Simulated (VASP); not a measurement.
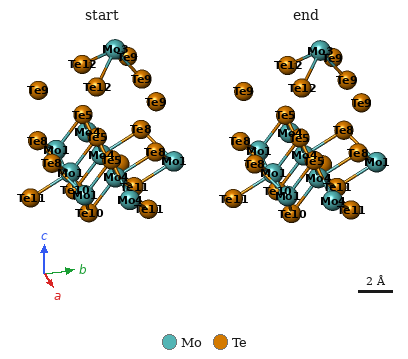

The structure of a crystal of Te$_{2}$Mo (a generated structure, set up in Pmn2_1) before (left) and after (right) a relaxation, at one scale.

A ball-and-stick model of the atoms within 5.8 Å of the atom that moves most (axes of the cell of the calculation), seen from a free direction.

The run lets cell and atoms move.

The calculation used Kohn-Sham DFT of a periodic cell, PBE, VASP PAW PBE potentials, minimal (VASP 6.6.1).

The input:
```
SYSTEM = Te2Mo
  PREC = Accurate
  ENCUT = 300
  EDIFF = 1E-7
  ISMEAR = 0
  SIGMA = 0.03
  LREAL = .FALSE.
  LASPH = .TRUE.
  NELM = 80
  ALGO = Normal
  ISIF = 3
  LWAVE = .FALSE.
  LCHARG = .FALSE.
  GGA = PE
  IBRION = 2
  NSW = 90
  EDIFFG = -0.005
```

Command:
```bash
cat potpaw_PBE.64/Mo/POTCAR potpaw_PBE.64/Te/POTCAR > POTCAR
mpirun -np 4 vasp_std > vasp.out
```

What changed between the two?

The relaxation stopped without meeting its thresholds, so the last structure isn't shown to be converged. The largest moves relative to the cell, 0.081 Å, are those of Mo3, Mo4, Te5, Te6, Te11 and Te12. Te5 goes roughly along −b. By element the largest moves are Te 0.081 Å, Mo 0.081 Å. Cell: a 3.400 → 3.401 Å (0.0 %), b 6.448 → 6.447 Å (0.0 %), c 15.334 → 15.253 Å (−0.5 %). Volume −0.5 %. The space group stays Pmn2_1 (No. 31). The energy falls by 0.1 meV per atom in 89 geometry steps. Largest force component: 0.0061 eV/Å at the start, 0.0068 eV/Å at the end. Pressure: −0.02 GPa at the start and 0.01 GPa at the end.

Timing: the PBE cell relaxation behind this (12 atoms in its input) lasted 8.7 min of wall time on 4 MPI ranks of Intel Xeon 6975P-C (Granite Rapids). The host was shared, so the time is rough.
